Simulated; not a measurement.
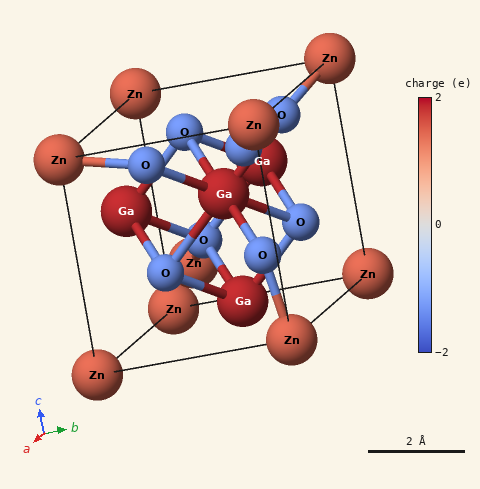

Crystal structure, ball-and-stick style, seen slightly off an axis. Atoms at the boundary of the simulation cell (the box) are drawn once for each face, edge or corner they touch. The atoms of this ZnGa$_{2}$O$_{4}$ cell are coloured by their Bader charge.

Setup: DFT, PAW plane waves, r2SCAN; a cutoff energy of 500 eV, Brillouin-zone sampling on a 5×5×5 mesh, cold smearing of 0.018 eV, no spin polarisation. The pressure of the cell is -20 GPa.

Q: What do the colours say about charge transfer?

A: Most positive: Ga; most negative: O. Charges: about Zn +1.4 e; Ga +1.8 e; O -1.3 e.

The model is a generated cell, made by putting these elements into a known structure type (the compound may or may not exist in this form); its atoms and cell weren't optimised. A calculation with the program used it as input.

At this level of theory the cell isn't at rest (stretched, at -20 GPa and force components up to 2.5 eV/Å), so its distances can differ from those at equilibrium, the more so the softer the solid.

Run time: the run behind this (14 atoms in its input) took 1.9 min of wall time on one thread (processor not recorded). The program was a development build.
